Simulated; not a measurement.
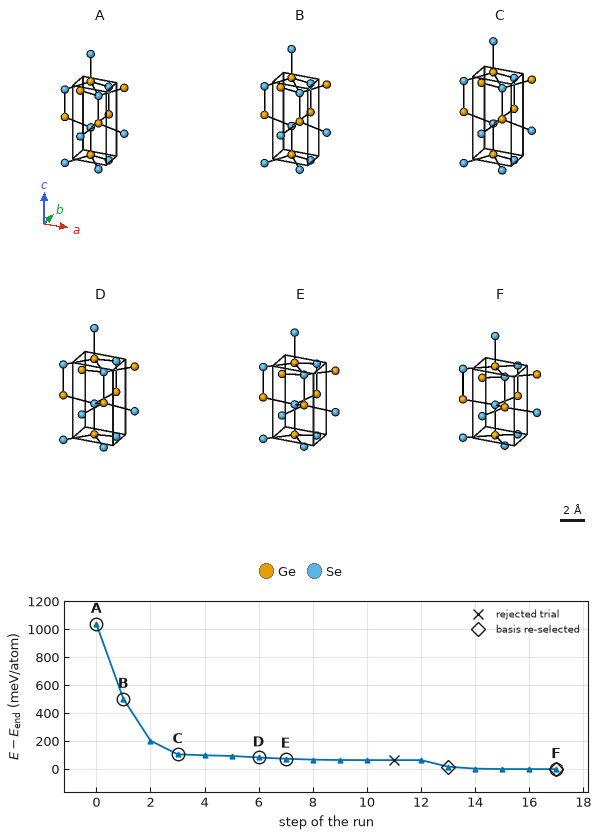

Frames of a relaxation of crystalline GeSe (built on the wurtzite type), marked on the history of the run. Style: ball-and-stick. Shown: the cell of the calculation, slightly off an axis.

Level of theory: DFT, PBE, plane waves, PAW. (plane-wave cutoff 420 eV; k-point mesh 12 × 12 × 4; occupations fermi dirac; smearing width 0.02 eV; no spin polarisation; cell and atoms relaxed; force threshold 0.005 eV/Å)

Q: What happens along the run?

A: The largest moves relative to the cell, 0.20 Å, are those of Ge and Se atoms. Largest moves by element: Se 0.20 Å, Ge 0.20 Å. Cell: a = b 3.840 → 4.786 Å (+24.6 %), c 6.270 → 5.880 Å (−6.2 %). Volume +45.7 %. Among the contacts that change: Ge–Se 2.351 → 2.783 Å, Ge–Se 2.351 → 2.606 Å. Bond angles that change, for instance: Se–Ge–Se 109.5° → 96.9°, Ge–Se–Ge 109.5° → 96.9°, Ge–Se–Ge 109.5° → 118.6°. The space group stays P6_3mc (No. 186). After 14 accepted moves (17 points after the start) the energy has fallen by 1039 meV per atom. Largest force component: 0.22 eV/Å at the start, 0.00072 eV/Å at the end. Pressure: 37.53 GPa at the start and 0.00 GPa at the end. The line search rejected the trial step at point 11 of the run, counted from 0. At 2 points the geometry stayed and the basis and grid were re-selected for the new cell (energy shift of 47.1 meV per atom at most each time). Energy changes below include the shifts from bases selected anew. From step 0 to 1: volume +15.2 %, energy −537 meV per atom. From step 1 to 3: volume +27.6 %, energy −396 meV per atom. From step 3 to 6: Ge and Se atoms move most (0.10 Å), volume +1.1 %, energy −23.0 meV per atom. From step 6 to 7: Ge and Se atoms move most (0.04 Å), volume −2.3 %, energy −9.2 meV per atom. From step 7 to 17: Ge and Se atoms move most (0.06 Å), volume +0.3 %, energy −74.0 meV per atom.

| step | E − E(0), meV/atom | largest force component, eV/Å | pressure, GPa | volume, Å³/atom | note |
| --- | --- | --- | --- | --- | --- |
| 0 | 0.00 | 0.2161 | 37.53 | 20.017 |  |
| 1 | -536.76 | 0.1092 | 20.44 | 23.055 |  |
| 2 | -835.21 | 0.0436 | 8.89 | 26.422 |  |
| 3 | -932.86 | 0.0101 | 1.56 | 29.425 |  |
| 4 | -940.27 | 0.0483 | -0.30 | 30.206 |  |
| 5 | -944.99 | 0.0691 | -1.15 | 30.295 |  |
| 6 | -955.84 | 0.0190 | -1.48 | 29.761 |  |
| 7 | -965.07 | 0.0663 | -1.85 | 29.077 |  |
| 8 | -971.32 | 0.1874 | 0.17 | 27.546 |  |
| 9 | -974.06 | 0.0797 | 0.12 | 27.547 |  |
| 10 | -974.71 | 0.0036 | 0.05 | 27.557 |  |
| 11 | -974.70 | 0.0013 | -0.06 | 27.583 | rejected |
| 12 | -974.71 | 0.0001 | 0.00 | 27.572 |  |
| 13 | -1021.82 | 0.0026 | 2.59 | 27.572 | same geometry, new basis |
| 14 | -1035.63 | 0.0197 | 1.06 | 28.351 |  |
| 15 | -1038.91 | 0.0083 | 0.11 | 29.076 |  |
| 16 | -1038.98 | 0.0007 | 0.01 | 29.164 |  |
| 17 | -1039.11 | 0.0007 | 0.00 | 29.164 | same geometry, new basis |

Run time: the PBE relaxation behind this (4 atoms in its input) needed 2.7 min of wall time on 2 threads of Arm Neoverse V1, with a peak memory of 0.43 GiB. The command was `dft run input.yaml --threads 2 --pin off --max-ram 2211MiB --backend cpu --events-out ev --progress --plain --runs-dir out`. The host was shared, so the time is rough. The program was a development build.
